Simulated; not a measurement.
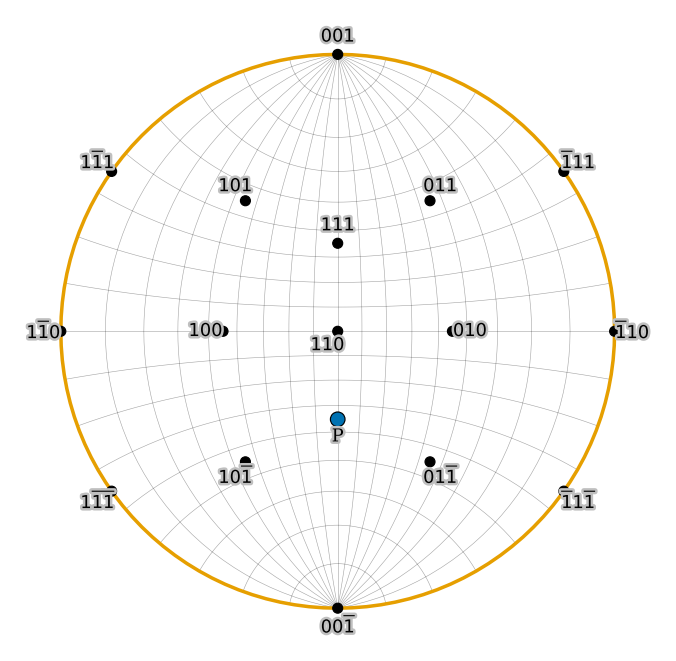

For TiO₂, the input geometry of an electronic-structure calculation (not necessarily at equilibrium); the starting structure was generated, so it need not be a known form of this composition: stereographic projection of plane normals (upper hemisphere) centred on (1 1 0). Symmetry computed with spglib at a tolerance of 0.002 Å; standard conventional cell.

a = 4.794 Å, b = 4.794 Å, c = 4.794 Å, α = 90.00°, β = 90.00°, γ = 90.00°.

**Index the pole marked P.**

P is (1 1 −1), 35.3° from the centre.

**Which zone does the coloured great circle trace?**

The zone [1 1 0]: its poles satisfy h + k = 0.

**What is the angle between the normals of (1 −1 0) and (−1 1 0), and what are their d_hkl = 1/|g|?**

180.0°; d = 3.390 Å and 3.390 Å.

Time and hardware: the run behind this (3 atoms in its input) took 20 min of wall time on one NVIDIA H100 GPU, with 2 threads of AMD EPYC 7R13 (Zen 3). The host was shared with other jobs. The program was a development build.
